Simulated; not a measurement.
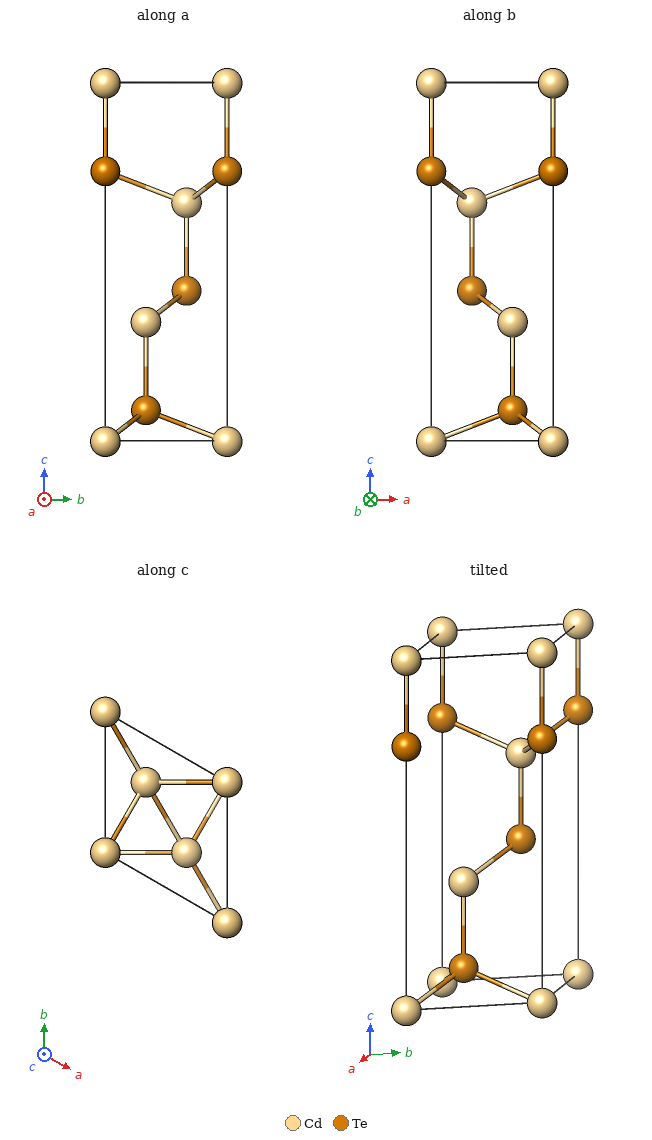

The figure gives a ball-and-stick picture of the atoms, viewed along the a axis, along the b axis, along the c axis and slightly off an axis. The wireframe shows the conventional unit cell.

Lattice parameters: a = 4.6386 Å, b = 4.6386 Å, c = 11.8189 Å, α = 90.000°, β = 90.000°, γ = 120.000°.

> Give the atomic positions as a CIF with its space group and independent sites, with free fractional coordinates to two decimals.

```cif
data_structure
_symmetry_space_group_name_H-M 'R 3 m :H'
_symmetry_Int_Tables_number 160
_cell_length_a 4.6386
_cell_length_b 4.6386
_cell_length_c 11.8189
_cell_angle_alpha 90.000
_cell_angle_beta 90.000
_cell_angle_gamma 120.000
_cell_volume 220.23
loop_
_atom_site_label
_atom_site_type_symbol
_atom_site_symmetry_multiplicity
_atom_site_Wyckoff_symbol
_atom_site_fract_x
_atom_site_fract_y
_atom_site_fract_z
_atom_site_occupancy
Cd1 Cd 3 a 0.6667 0.3333 0.33 1
Te1 Te 3 a 0.6667 0.3333 0.09 1
```

The cell started as a structure type filled with these elements by a generator (whether the compound takes this form wasn't checked). The cell was then strained or its atoms displaced on purpose. A calculation with the program used it as input.

Run time: the PBE single point behind this (2 atoms in its input) took 1.5 s (wall time) on 4 threads (processor not recorded). The program was a development build.
